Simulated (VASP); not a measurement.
```cif
data_structure
_symmetry_space_group_name_H-M 'P 1'
_symmetry_Int_Tables_number 1
_cell_length_a 4.0120
_cell_length_b 4.2105
_cell_length_c 5.6738
_cell_angle_alpha 90.000
_cell_angle_beta 90.000
_cell_angle_gamma 90.000
_cell_volume 95.85
loop_
_atom_site_label
_atom_site_type_symbol
_atom_site_fract_x
_atom_site_fract_y
_atom_site_fract_z
_atom_site_occupancy
In1 In 0.00000 0.00000 0.00473 1
In2 In 0.50000 0.50000 0.50473 1
P1 P 0.00000 0.50000 0.24527 1
P2 P 0.50000 0.00000 0.74527 1
```

Space group Imm2; a generated structure, not necessarily the stable one; computed pressure about 2 GPa in this cell.

All numbers below come from VASP, Kohn-Sham DFT of a periodic cell, LDA, VASP PAW LDA potentials, recommended.

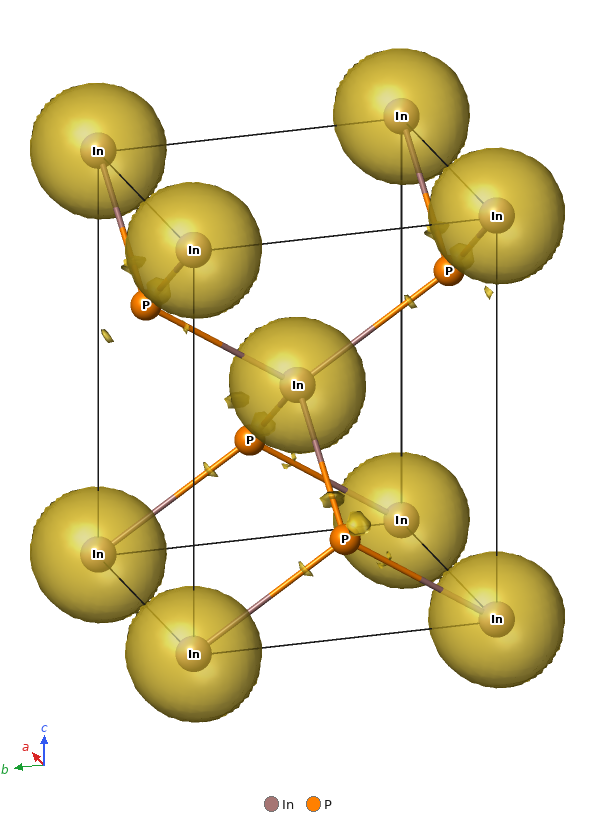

InP. Isosurface of the valence pseudo-density at 0.8 e/Å³ (yellow), seen at an oblique angle. Sticks mark near contacts.

The density is the valence pseudo-density of a PAW calculation; it isn't the true density close to the nuclei.

Question: Which contacts does the surface bridge?

Answer: At this value the density breaks into separate islands; it holds about 50 % of the electrons treated as valence. It bridges none of the near contacts. It is pinched off along the shortest In–P (2.49 Å) contacts. On the grid the lowest density along these lines, outside the cores, is 0.49 e/Å³ (In–P, 2.49 Å).

Time and hardware: the VASP run behind this (4 atoms in its input) took 93 s of wall time on one MPI rank of Intel Xeon Platinum 8488C (Sapphire Rapids). Launch command: `mpirun -np 1 vasp_std > vasp.out`. The host was shared with other jobs.
